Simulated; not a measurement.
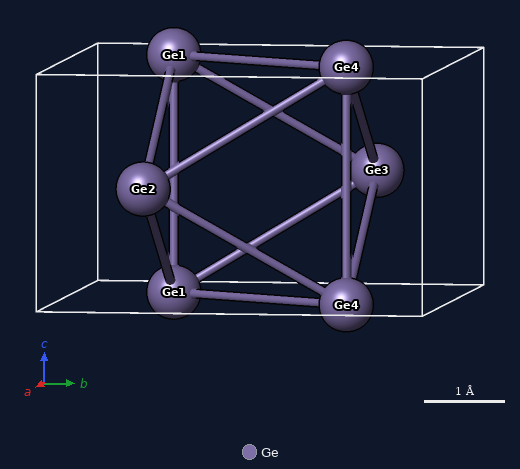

Fig. 1: The input geometry of the first run (ball-and-stick view of the cell of the calculation, seen at an oblique angle; atoms are numbered from 1 in the order of the input). An atom can appear more than once, as a periodic image. Near neighbours in the periodic cell (some may lie outside the picture): Ge has 12 Ge at 3.01 Å.

# Two runs on Ge

System: Ge (P6₃/mmc, 4 atoms in the cell).
Method of the first run: DFT, PBE, dispersion d3bjatm, plane waves, PAW, no spin polarisation.

Text and figures count atoms from 1; the logs count them from 0 in places.

Input file, the first run:
```yaml
crystal:
  lattice:
    - [0.0, 5.2101855718, 0.0]
    - [0.0, 0.0, 4.9288609634]
    - [3.0081020424, 0.0, 0.0]
  atoms:
    - { symbol: Ge, position: [0.333333333, 0.25, 0.0] }
    - { symbol: Ge, position: [0.833333333, 0.25, 0.5] }
    - { symbol: Ge, position: [0.166666667, 0.75, 0.5] }
    - { symbol: Ge, position: [0.666666667, 0.75, 0.0] }
kpoints:
  mp_grid: { grid: [8, 8, 14] }
scf:
  occupations: { method: fermi_dirac, width: 0.05 }
hamiltonian:
  xc: pbe
  pseudopotentials: { kind: paw }
  dispersion: d3bjatm
output:
  forces: true
  stress: true
  eigenvalues: true
```

Command:
```bash
dft run input.yaml --threads 2 --pin off --max-ram 4096MiB --backend cpu --events-out ev --progress --plain --runs-dir out
```

Hardware: 2 threads of Arm Neoverse V1, 24 GiB of memory available, shared host.

Output, shortened to warnings, some set-up lines, iterations and results (the first run):
```
Basis set: ecut = 420 eV, 1479 PW (Γ), exchange–correlation on 72×72×48 points (8 copies of the dense FFT grid, shifted against one another)
Symmetry: 16 space group operations
k-points: 200 of 896
Initial density: superposition of atomic densities (neutral atoms: chi_scale 0, normalization atom), corrected by the library's trained network
[...]
SCF iter   1: F=—  HF=-17179.918279 eV  |F-HF|=—  |Δ(HF+E_count)|=         —  Δρ=1.70e-3  dr2=2.04e-3  ethr=1.77e-3  ⟨swp⟩=5.9  Hψ=24604  notcnv=0  defer=5
SCF iter   2: F=—  HF=-17179.917074 eV  |F-HF|=—  |Δ(HF+E_count)|=   1.20e-3  Δρ=1.11e-3  dr2=9.55e-4  ethr=3.65e-6  ⟨swp⟩=2.8  Hψ=13800  notcnv=0  defer=9
SCF iter   3: F=—  HF=-17179.917174 eV  |F-HF|=—  |Δ(HF+E_count)|=   1.00e-4  Δρ=4.57e-4  dr2=1.02e-4  ethr=1.71e-6  ⟨swp⟩=2.0  Hψ=12203  notcnv=0  defer=9
SCF iter   4: F=—  HF=-17179.917026 eV  |F-HF|=—  |Δ(HF+E_count)|=   1.48e-4  Δρ=1.60e-4  dr2=1.13e-5  ethr=1.82e-7  ⟨swp⟩=2.0  Hψ=12213  notcnv=0  defer=9
SCF iter   5: F=—  HF=-17179.917059 eV  |F-HF|=—  |Δ(HF+E_count)|=   3.26e-5  Δρ=6.35e-5  dr2=1.45e-6  ethr=2.02e-8  ⟨swp⟩=2.0  Hψ=12235  notcnv=0  defer=9
SCF iter   6: F=—  HF=-17179.917057 eV  |F-HF|=—  |Δ(HF+E_count)|=   1.59e-6  Δρ=2.74e-5  dr2=2.42e-7  ethr=2.60e-9  ⟨swp⟩=2.0  Hψ=11442  notcnv=0  defer=9
SCF iter   7: F=-17179.917057 eV  HF=-17179.917057 eV  |F-HF|=7.19e-8  |Δ(HF+E_count)|=   2.56e-7  Δρ=9.41e-6  dr2=2.59e-8  ethr=1.79e-10  ⟨swp⟩=5.5  Hψ=23006  notcnv=0
SCF 1 converged in 7 iterations: F = -17179.917057 eV  dr2 = 2.59e-8
SCF converged after 7 iterations
Free energy (F): -17179.917057 eV
Harris-Foulkes:  -17179.917057 eV  (|F-HF|=7.19e-8)
Internal energy: -17179.900393 eV  (E = F + TS)
E sigma→0 (E₀):  -17179.908725 eV
Entropy (-TS):   -0.016664 eV (-4.166 meV/atom)
Fermi energy:    10.728743 eV
--- Per-component energies (eV) ---
  E_band       = -469.357345
  E_kinetic    = 439.528389
  E_local      = -8582.231296  (includes V_loc(G=0)·N_el)
  E_nonlocal   = 1659.031445
  E_hartree    = 3746.955718
  E_xc         = -302.038117
  E_vxc        = -257.515670  (∫ρ·V_xc dr)
  E_paw        = -8063.405560  (= ΣΔE_a)
  E_vpaw       = -1222.098810  (= ΣTr[D̂ρ^β])
  E_aug_tail   = 0.001361  (compensation charges beyond the density's cutoff)
  E_ewald      = -6076.443482
  E_disp       = -1.298850  (pairwise vdW)
  E_smearing   = -0.016664  (= −TS)
  E_closure    = -0.000000  (closes the sum)
  Σ components = -17179.917057   (vs F -17179.917057, Δ=0.00e0)
--- Forces (eV/Å), atoms counted from 1 ---
  atom   1  Ge     0.00000000     0.00985271     0.00000000
  atom   2  Ge     0.00000000     0.00985271     0.00000000
  atom   3  Ge     0.00000000    -0.00985271     0.00000000
  atom   4  Ge     0.00000000    -0.00985271     0.00000000
  max |Σ_I F_I| component: 1.39e-17 eV/Å
--- Stress (GPa, compression-positive) ---
       -3.427964       0.000000       0.000000
        0.000000      -3.086568      -0.000000
        0.000000       0.000000      -0.413694
  P = ⅓ Tr σ = -2.3094 GPa (-23.094 kbar)
```

The second run used a changed input.

The two runs side by side:

| quantity | the first run | the second run |
| --- | --- | --- |
| outcome | converged | converged |
| free energy per atom (eV) | −4294.9793 | −4294.6546 |
| energy per atom, smearing taken to zero (eV) | −4294.9772 | −4294.6525 |
| pressure (GPa) | −2.31 | 0.28 |
| largest force (eV/Å) | 0.010 | 0.010 |
| SCF iterations | 7 | 7 |
| irreducible k-points | 200 | 200 |
| plane waves at Γ | 1479 | 1479 |
| wall time (shared host) | 16 s | 15 s |

What was changed in the input?

The change (lines with − go, lines with + come):
```diff
-  dispersion: d3bjatm
```

The total energies belong to different models, so their difference says nothing on which is more stable or more accurate. The pressure goes from −2.31 to 0.28 GPa. The dispersion correction adds attraction between all atoms, which pulls the cell inwards and lowers the pressure. The number of SCF iterations is the same.

Output, shortened to warnings, some set-up lines, iterations and results (the second run):
```
Basis set: ecut = 420 eV, 1479 PW (Γ), exchange–correlation on 72×72×48 points (8 copies of the dense FFT grid, shifted against one another)
Symmetry: 16 space group operations
k-points: 200 of 896
Initial density: superposition of atomic densities (neutral atoms: chi_scale 0, normalization atom), corrected by the library's trained network
[...]
SCF iter   1: F=—  HF=-17178.619428 eV  |F-HF|=—  |Δ(HF+E_count)|=         —  Δρ=1.70e-3  dr2=2.04e-3  ethr=1.77e-3  ⟨swp⟩=5.9  Hψ=24604  notcnv=0  defer=5
SCF iter   2: F=—  HF=-17178.618224 eV  |F-HF|=—  |Δ(HF+E_count)|=   1.20e-3  Δρ=1.11e-3  dr2=9.55e-4  ethr=3.65e-6  ⟨swp⟩=2.8  Hψ=13800  notcnv=0  defer=9
SCF iter   3: F=—  HF=-17178.618324 eV  |F-HF|=—  |Δ(HF+E_count)|=   1.00e-4  Δρ=4.57e-4  dr2=1.02e-4  ethr=1.71e-6  ⟨swp⟩=2.0  Hψ=12203  notcnv=0  defer=9
SCF iter   4: F=—  HF=-17178.618176 eV  |F-HF|=—  |Δ(HF+E_count)|=   1.48e-4  Δρ=1.60e-4  dr2=1.13e-5  ethr=1.82e-7  ⟨swp⟩=2.0  Hψ=12213  notcnv=0  defer=9
SCF iter   5: F=—  HF=-17178.618208 eV  |F-HF|=—  |Δ(HF+E_count)|=   3.26e-5  Δρ=6.35e-5  dr2=1.45e-6  ethr=2.02e-8  ⟨swp⟩=2.0  Hψ=12235  notcnv=0  defer=9
SCF iter   6: F=—  HF=-17178.618207 eV  |F-HF|=—  |Δ(HF+E_count)|=   1.59e-6  Δρ=2.74e-5  dr2=2.42e-7  ethr=2.60e-9  ⟨swp⟩=2.0  Hψ=11442  notcnv=0  defer=9
SCF iter   7: F=-17178.618206 eV  HF=-17178.618206 eV  |F-HF|=7.19e-8  |Δ(HF+E_count)|=   2.56e-7  Δρ=9.41e-6  dr2=2.59e-8  ethr=1.79e-10  ⟨swp⟩=5.5  Hψ=23006  notcnv=0
SCF 1 converged in 7 iterations: F = -17178.618206 eV  dr2 = 2.59e-8
SCF converged after 7 iterations
Free energy (F): -17178.618206 eV
Harris-Foulkes:  -17178.618206 eV  (|F-HF|=7.19e-8)
Internal energy: -17178.601542 eV  (E = F + TS)
E sigma→0 (E₀):  -17178.609874 eV
Entropy (-TS):   -0.016664 eV (-4.166 meV/atom)
Fermi energy:    10.728743 eV
--- Per-component energies (eV) ---
  E_band       = -469.357345
  E_kinetic    = 439.528389
  E_local      = -8582.231296  (includes V_loc(G=0)·N_el)
  E_nonlocal   = 1659.031445
  E_hartree    = 3746.955718
  E_xc         = -302.038117
  E_vxc        = -257.515670  (∫ρ·V_xc dr)
  E_paw        = -8063.405560  (= ΣΔE_a)
  E_vpaw       = -1222.098810  (= ΣTr[D̂ρ^β])
  E_aug_tail   = 0.001361  (compensation charges beyond the density's cutoff)
  E_ewald      = -6076.443482
  E_smearing   = -0.016664  (= −TS)
  E_closure    = -0.000000  (closes the sum)
  Σ components = -17178.618206   (vs F -17178.618206, Δ=0.00e0)
--- Forces (eV/Å), atoms counted from 1 ---
  atom   1  Ge     0.00000000     0.00985271     0.00000000
  atom   2  Ge     0.00000000     0.00985271     0.00000000
  atom   3  Ge     0.00000000    -0.00985271     0.00000000
  atom   4  Ge     0.00000000    -0.00985271     0.00000000
  max |Σ_I F_I| component: 3.47e-18 eV/Å
--- Stress (GPa, compression-positive) ---
       -0.832962       0.000000       0.000000
        0.000000      -0.491566      -0.000000
        0.000000       0.000000       2.170624
  P = ⅓ Tr σ = 0.2820 GPa (2.820 kbar)
```
